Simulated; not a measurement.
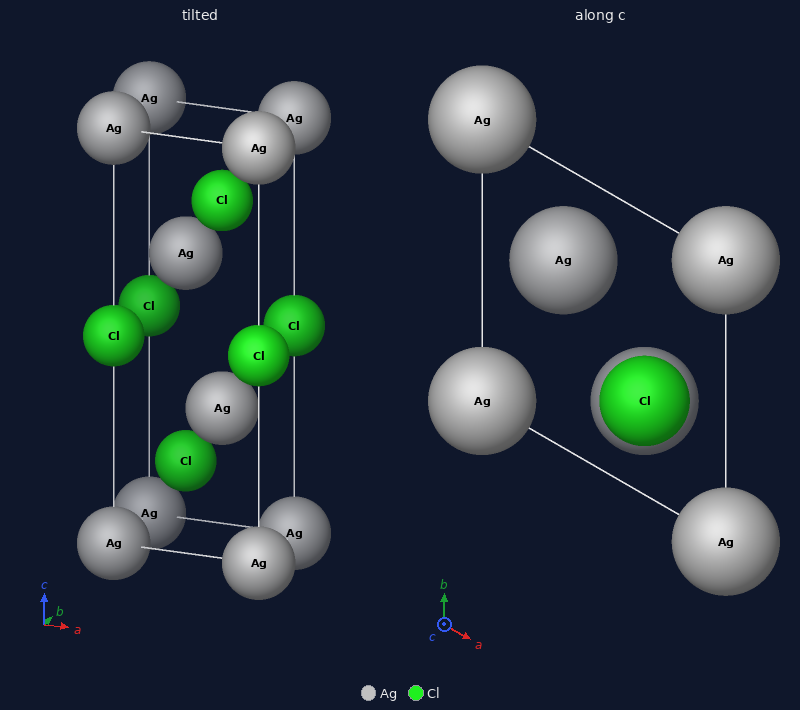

Drawn in the spheres-only manner and seen slightly off an axis and along the c axis. The frame is the conventional unit cell; atoms at its boundary are shown with their periodic copies.

AgCl, space group R-3m (No. 166), a = 4.080 Å, b = 4.080 Å, c = 8.971 Å, α = 90.00°, β = 90.00°, γ = 120.00°. Origin of the cell: a structure type filled with these elements by a generator (whether the compound takes this form wasn't checked). The cell was then strained or its atoms displaced on purpose. It was run through an electronic-structure code as a DFT input.

This one geometry was computed with an electronic-structure code (DFT, plane waves, PAW) at three levels of theory: HSE06, PBE and r2SCAN. It was relaxed with r2SCAN and then strained.

### Which level gives the highest pressure at this volume, and what does that say about its equilibrium volume?

Highest: HSE06 (0.6 GPa) and PBE (0.8 GPa), which points to the largest equilibrium volume. Lowest, with the smallest volume: r2SCAN (-0.8 GPa). Levels within 0.5 GPa of each other can't be told apart.

### How does the band gap change with the level of theory?

PBE: a gap of 0.82 eV, indirect; r2SCAN: a gap of 1.39 eV, indirect; HSE06: a gap of 2.32 eV, indirect.

### Collect the results in a table.

| level | cutoff (eV) | k-mesh of the run's cell | gap (eV) | pressure (GPa) |
| --- | --- | --- | --- | --- |
| HSE06 | 420 | 6×6×6 | 2.32 | 0.6 |
| PBE | 420 | 8×8×8 | 0.82 | 0.8 |
| r2SCAN | 500 | 8×8×8 | 1.39 | -0.8 |

Gaps are taken on the k-mesh, the band path or extra points of each run.

Wall times with 2 atoms in the input: PBE single point, 1.1 s; r2SCAN single point, 2.4 s; HSE06 single point, 36 s. They ran on 4 threads (processor not recorded). Each time covers all that its run computed. The program was a development build.
